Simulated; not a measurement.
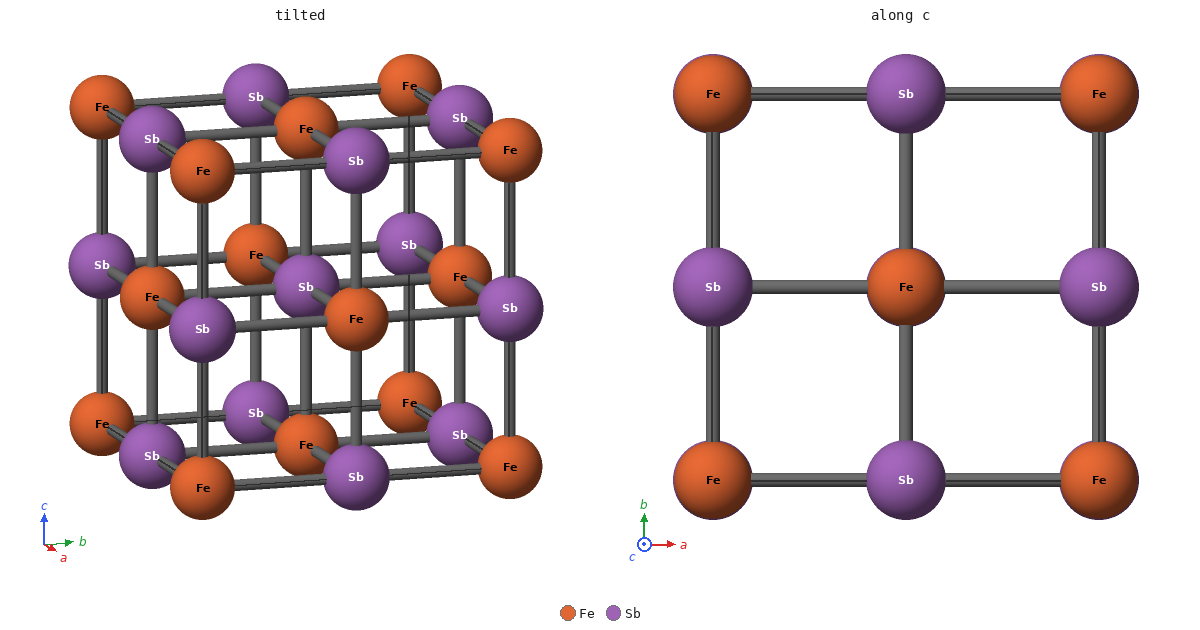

Crystal structure, ball-and-stick style, seen slightly off an axis and along the c axis. The conventional unit cell is outlined; an atom on or near a face, edge or corner is repeated at each equivalent position. Cell: a = 5.61 Å, b = 5.61 Å, c = 5.61 Å, α = 90.00°, β = 90.00°, γ = 90.00°.

Shown is a generated cell, made by putting these elements into a known structure type (the compound may or may not exist in this form), as it stood before any relaxation. It was the input of a calculation with the program.

**Describe the arrangement of the atoms.**

The formula is FeSb. It is face-centred cubic, space group Fm-3m (No. 225). Among the common structure types it is rock salt (NaCl type). There are 8 atoms in the cell: 4 Fe, 4 Sb. Fe is coordinated by six Sb in an octahedral arrangement at about 2.8 Å. The Sb atoms are each bonded to six Fe in an octahedral arrangement at about 2.8 Å. The bonds build a three-dimensional framework.

Level of theory and settings: unnamed code, DFT, PAW plane waves, r2SCAN, a 500 eV plane-wave basis, k-points about 0.37 Å⁻¹ apart, Fermi-Dirac smearing of 0.1 eV, collinear spins.

**Which atoms carry magnetic moments in this run, and how do they order?**

The state reached is antiferromagnetic. Sizes: Fe 3.3 μB; net moment 0.0 μB in the run's cell of 4 atoms.

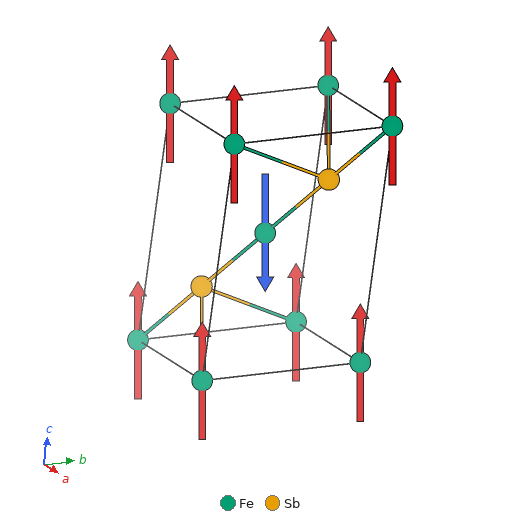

Site moments above 0.25 μB as arrows, small induced ones on non-metal atoms left out (red along the largest or up, blue against, purple across). The run's cell of 4 atoms is drawn in a reduced setting, so axes and origin can differ from the first picture.

**What is the electronic character?**

No gap: in this calculation bands cross the Fermi level.

**List the Bader charges.**

Fe +0.52 e; Sb -0.52 e.

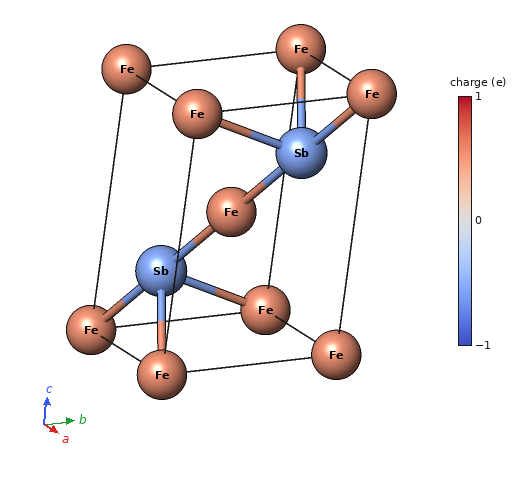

The atoms coloured by those charges. The run's cell of 4 atoms is drawn in a reduced setting, so axes and origin can differ from the first picture.

**Does this geometry sit at a stationary point of the energy?**

No. All forces vanish to within 0.01 eV/Å. The pressure is -2.7 GPa, so the cell would contract.

Run time: the run behind this (4 atoms in its input) took 2.6 min (wall time) on one thread (processor not recorded). The program was a development build.
